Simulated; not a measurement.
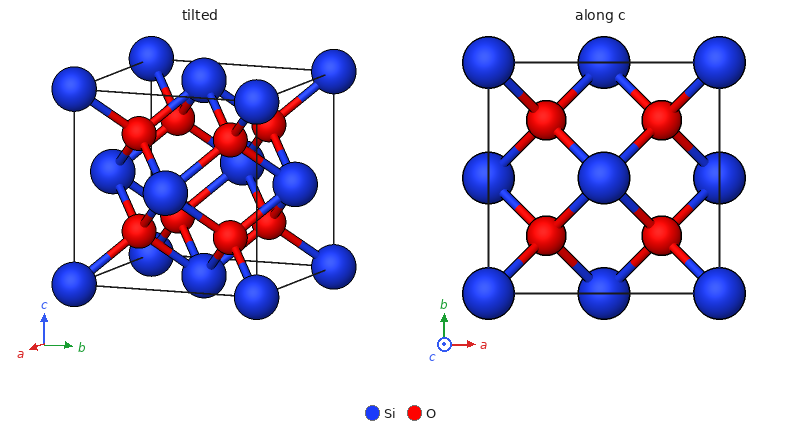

An orthographic ball-and-stick view of the structure, slightly off an axis and along the c axis. The conventional unit cell is outlined; an atom on or near a face, edge or corner is repeated at each equivalent position.

SiO2, fluorite (CaF₂ type), space group Fm-3m (No. 225), a = 4.433 Å, b = 4.433 Å, c = 4.433 Å, α = 90.00°, β = 90.00°, γ = 90.00°. Origin of the cell: a structure type filled with these elements by a generator (whether the compound takes this form wasn't checked). The cell was then strained or its atoms displaced on purpose. It was the input of a calculation with the program.

This one geometry was computed with an electronic-structure code (DFT, plane waves, PAW) at three levels of theory: r2SCAN, HSE06 and PBE. It was relaxed with r2SCAN and then strained.

Q: Which level gives the highest pressure at this volume, and what does that say about its equilibrium volume?

A: Highest: PBE (32.6 GPa), which points to the largest equilibrium volume. Lowest, with the smallest volume: HSE06 (18.2 GPa). Levels within 0.5 GPa of each other can't be told apart.

Q: How does the band gap change with the level of theory?

A: PBE: a gap of 2.14 eV, direct; r2SCAN: a gap of 2.79 eV, direct; HSE06: a gap of 3.69 eV, direct.

Q: Collect the results in a table.

A:
| level | cutoff (eV) | k-mesh of the run's cell | gap (eV) | pressure (GPa) |
| --- | --- | --- | --- | --- |
| r2SCAN | 500 | 10×10×10 | 2.79 | 22.5 |
| HSE06 | 420 | 6×6×6 | 3.69 | 18.2 |
| PBE | 420 | 10×10×10 | 2.14 | 32.6 |

Gaps are taken on the k-mesh, the band path or extra points of each run.

Wall time of the runs with 3 atoms in the input: PBE single point, 0.57 s; r2SCAN single point, 1 s; HSE06 single point, 8.1 s. They ran on 4 threads (processor not recorded). Launch command: `dft run input.yaml --threads 4 --pin off --max-ram 3686MiB --backend cpu --events-out ev --progress --plain --runs-dir out`. This isn't a like-for-like benchmark. The program was a development build.
